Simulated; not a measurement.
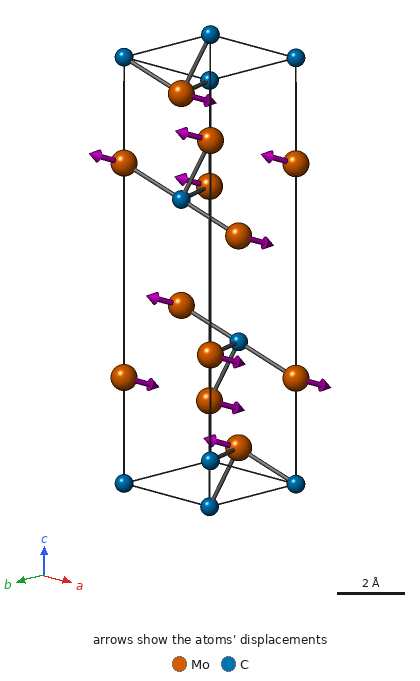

The lowest optical mode of crystalline Mo₂C (a generated structure), space group R-3m (No. 166), at the zone centre. The purple arrows are the displacements of the atoms (eigenvector over the root of the mass), of arbitrary overall length and sign. Style: ball-and-stick. Shown: the conventional cell (3 times the calculation's cell), from a free direction. Lengths and directions refer to the drawn axes.

Theory: DFT PBE, scalar-relativistic, plane waves, PAW.

The input:
```yaml
crystal:
  lattice:
    - [1.4960007567, 0.8637164563, 4.8299163287]
    - [-1.4960007567, 0.8637164563, 4.8299163287]
    - [0.0, -1.7274328625, 4.8299163377]
  atoms:
    - { symbol: Mo, position: [0.7515273559, 0.7515273559, 0.7515273559] }
    - { symbol: Mo, position: [0.2484726441, 0.2484726441, 0.2484726441] }
    - { symbol: C, position: [0.0, 0.0, 0.0] }
basis:
  ecutwfc: 420
kpoints:
  mp_grid: { grid: [18, 18, 18] }
hamiltonian:
  xc: pbe
scf:
  occupations: { method: fermi_dirac, width: 0.15 }
output:
  eigenvalues: true
phonons:
  method: dfpt
  eigenvectors: true
```

Launched with:
```bash
dft run input.yaml --threads 1 --pin off --max-ram 3072MiB --backend cpu --events-out ev --progress --plain --runs-dir out
```

The frequencies depend somewhat on the k-mesh and the smearing.

> Is the structure stable against all modes at this point?

Yes: this softest mode has a real frequency, and so have all others here. That speaks for this wave vector alone: the rest of the zone wasn't checked in this run. This is the E_g mode (doubly degenerate; one member of the set is drawn) at 158 cm⁻¹, the lowest optical level, Raman-active by symmetry. The C atoms stay at rest; all motion is along a; atoms of one kind move against one another, with no net shift of their sublattice.

Time and hardware: the PBE phonon run behind this needed 11 min of wall time on one thread of AMD EPYC 9R45 (Zen 5), with a peak memory of 2.7 GiB. The host was shared, and the program was a development build.
